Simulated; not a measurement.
In$_{5}$Sb$_{3}$As$_{2}$

```cif
data_structure
_symmetry_space_group_name_H-M 'P 1'
_symmetry_Int_Tables_number 1
_cell_length_a 6.6099
_cell_length_b 5.5742
_cell_length_c 7.3351
_cell_angle_alpha 90.000
_cell_angle_beta 92.348
_cell_angle_gamma 90.000
_cell_volume 270.04
loop_
_atom_site_label
_atom_site_type_symbol
_atom_site_fract_x
_atom_site_fract_y
_atom_site_fract_z
_atom_site_occupancy
In1 In 0.50000 0.00000 0.00000 1
In2 In 0.89624 0.00000 0.20752 1
In3 In 0.30809 0.00000 0.38483 1
In4 In 0.69191 0.00000 0.61517 1
In5 In 0.10376 0.00000 0.79248 1
Sb1 Sb 0.77986 0.50000 0.41151 1
Sb2 Sb 0.22014 0.50000 0.58849 1
Sb3 Sb 0.00000 0.50000 0.00000 1
As1 As 0.37508 0.50000 0.22872 1
As2 As 0.62492 0.50000 0.77128 1
```

Space group P2/m; a structure generated by program, which may or may not match a known phase.

Theory: DFT PBE, scalar-relativistic, plane waves, PAW.

Q: What can the converged valence pseudo-density and electron localisation function tell about the bonding?

A: Sb–As (2.87 Å): ρ at the midpoint is about 0.31 e/Å³; the ELF is about 0.55 at the midpoint.
Sb–As (2.94 Å): the density is about 0.27 e/Å³ at the midpoint; the ELF is about 0.50 at the midpoint.

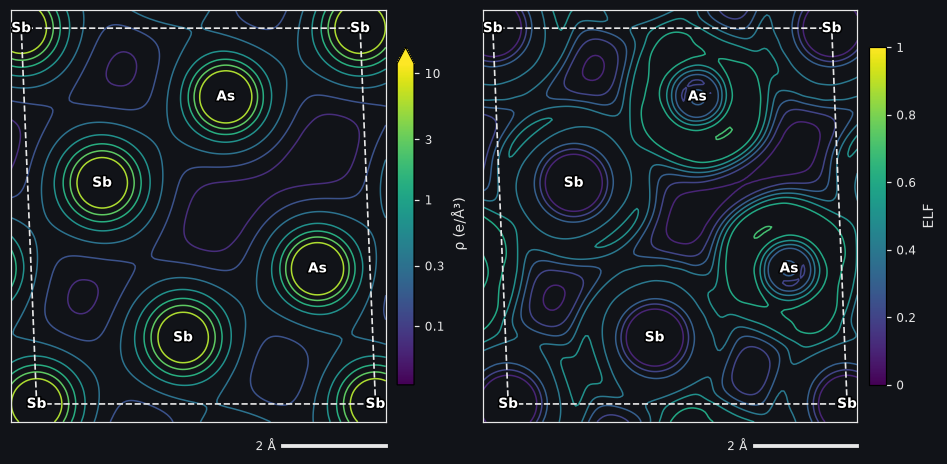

Computed valence pseudo-density and electron localisation function on the (010) plane of the conventional cell, in this order. 

The density is the valence pseudo-density of a PAW calculation; it isn't the true density close to the nuclei.

Run time: the PBE cell relaxation behind this (10 atoms in its input) took 6.1 min of wall time on 4 threads of Arm Neoverse V1, with a peak memory of 1.9 GiB. Command: `dft run input.yaml --threads 4 --pin off --max-ram 8192MiB --backend cpu --events-out ev --progress --plain --runs-dir out`. The host was shared, so the time is rough. The program was a development build.
